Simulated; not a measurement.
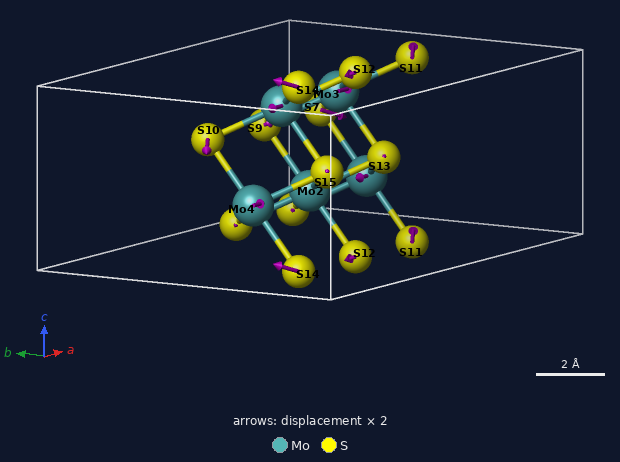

A relaxation of a wire of composition MoS2. The starting structure is drawn; purple arrows show the displacements (the part carried along by the change of the cell is left out), magnified 2 times.

The picture is a ball-and-stick view of the cell of the calculation, with the vacuum cut short, seen from a free direction.

Case: armchair ribbon, 5 formula units a period.

These are results of DFT PBE, scalar-relativistic, plane waves, PAW, not measurements. Set-up: plane-wave cutoff 420 eV; k-point mesh 1 × 1 × 10; occupations gaussian; smearing width 0.05 eV; no spin polarisation; cell relaxed at fixed a, b, alpha, beta, gamma; force threshold 0.02 eV/Å; at most 45 steps.

Describe the change and its energy.

Answer. The energy falls by 3.598 eV per cell of the calculation in 6 accepted moves (7 points after the start). Largest force component: 5 eV/Å at the start, 0.018 eV/Å at the end. The SCF was repeated once at an unchanged geometry on a basis and grid sized afresh for the cell, which shifted the energy by 0.1 meV per cell of the calculation at most. The largest moves, 0.47 Å, are those of S atoms. By element the largest moves are S 0.47 Å, Mo 0.38 Å. Along the periodic axis the drawn cell goes c 5.531 → 5.557 Å (+0.5 %). Near-neighbour distances that change, for instance: Mo–Mo 3.193 → 2.877 Å, Mo–Mo 3.193 → 2.920 Å, Mo–S 2.430 → 2.261 Å, Mo–S 2.430 → 2.295 Å. Among the angles between lasting bonds that change: S–Mo–S 180.0° → 144.4°, S–Mo–S 97.9° → 78.7°, Mo–S–Mo 82.1° → 101.3°.

Limits of the set-up: the k-point mesh may be coarse for a cell with partly filled bands.

The PBE cell relaxation behind this (15 atoms in its input) needed 1.9 min (wall time) on 4 threads of Intel Xeon Platinum 8259CL (Skylake/Cascade Lake), with a peak memory of 2.5 GiB. Launch command: `dft run input.yaml --threads 4 --pin off --max-ram 11264MiB --backend cpu --events-out ev --progress --plain --runs-dir out`. The host was shared with other jobs. The program was a development build.
